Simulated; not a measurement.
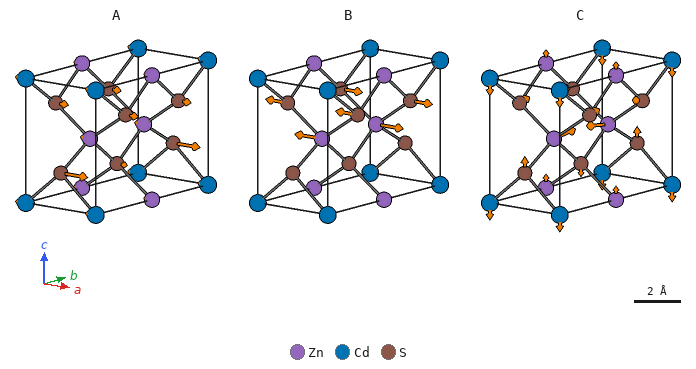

Modes of solid Zn₃CdS₄ (a generated structure), space group Pmm2 (No. 25), at the zone centre. The orange arrows give the relative displacements of the atoms. A ball-and-stick model of the cell of the calculation, seen from a free direction.

Level of theory: DFT PBE, scalar-relativistic, plane waves, PAW.

Frequencies are those without the non-analytic (LO–TO) term.

### Give the symmetry species and the selection rules of each.

A is B₁, infrared- and Raman-active by symmetry (241 cm⁻¹). B is A₂, Raman-active by symmetry (73 cm⁻¹). C is A₁, infrared- and Raman-active by symmetry (157 cm⁻¹).

Cost: the PBE phonon run behind this needed 7.8 min of wall time on 4 threads of Intel Xeon 6975P-C (Granite Rapids), with a peak memory of 3.8 GiB. The host was shared, and the program was a development build.
